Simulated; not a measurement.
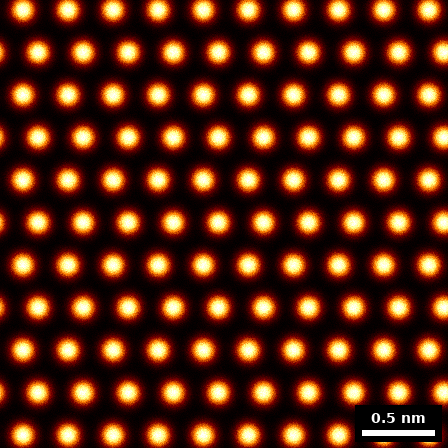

Dark-field STEM-like image of Pr (P6_3/mmc, No. 194) along [100]. Simulation: incoherent imaging, intensity Z^1.7 per atom, probe width 1.30 Å, thin sample. Shot noise was added. Structure used: the input geometry of a calculation; the starting structure was generated, so it need not be a known form of this composition.

What can be read from this image?

Answer. The columns repeat on a rectangular net of 3.17 × 5.97 Å (plane group p2mg). All columns are alike (Pr). The shortest distance between visible columns is 3.17 Å in projection. Along the beam the structure repeats every 3.66 Å (by the cell; the image doesn't show it).

Time and hardware: the PBE+U single point behind this (2 atoms in its input) needed 8.8 s of wall time on 4 threads (processor not recorded). The program was a development build.
